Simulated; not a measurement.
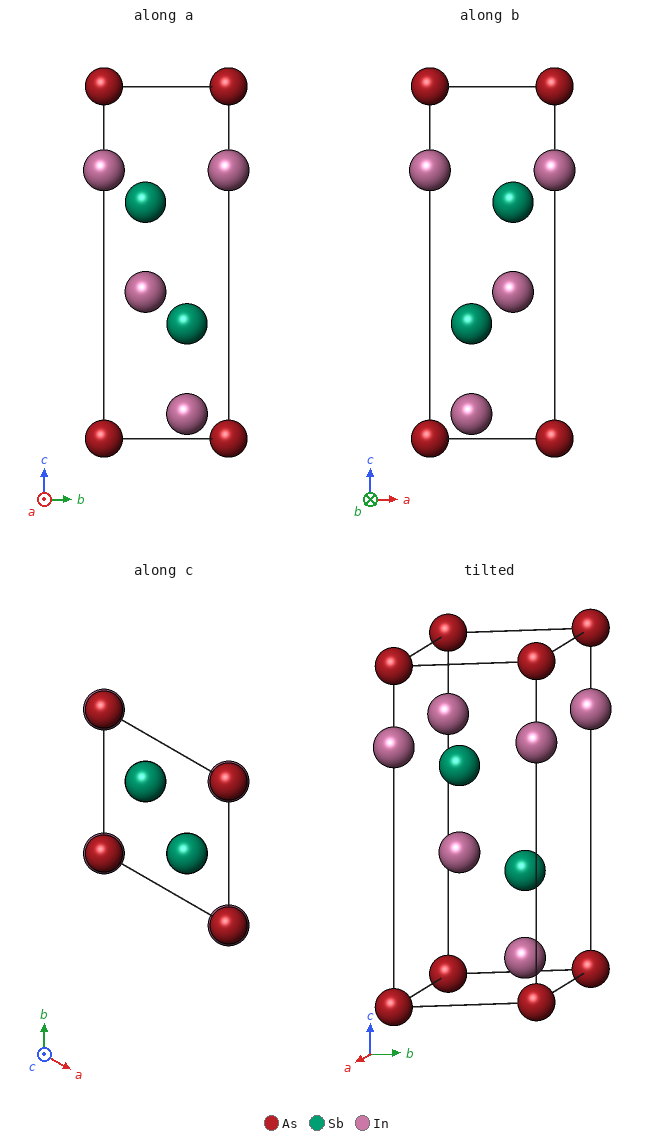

Spheres-only drawing of the structure, looking along the a axis, along the b axis, along the c axis and slightly off an axis. One conventional unit cell is framed, with atoms on its boundary repeated.

Lattice parameters: a = 4.536 Å, b = 4.536 Å, c = 11.105 Å, α = 90.00°, β = 90.00°, γ = 120.00°.

Question: Record the structure as a table of Wyckoff sites, with free fractional coordinates to two decimals.

Answer: Space group P3m1 (No. 156).
| atom | site | x | y | z |
| --- | --- | --- | --- | --- |
| As | 1a | 0.00 | 0.00 | 0.00 |
| Sb | 1b | 0.3333 | 0.6667 | 0.33 |
| Sb | 1c | 0.6667 | 0.3333 | 0.67 |
| In | 1b | 0.3333 | 0.6667 | 0.07 |
| In | 1c | 0.6667 | 0.3333 | 0.42 |
| In | 1a | 0.00 | 0.00 | 0.76 |

Origin of the cell: a structure type filled with these elements by a generator (whether the compound takes this form wasn't checked). Relaxation method: DFT, r2SCAN, plane waves, PAW.

Time and hardware: the r2SCAN relaxation behind this (6 atoms in its input) took 67 s (wall time) on 4 threads of AMD EPYC 7R43 (Zen 3), with a peak memory of 1.1 GiB. The host was shared, so the time is rough. The program was a development build.
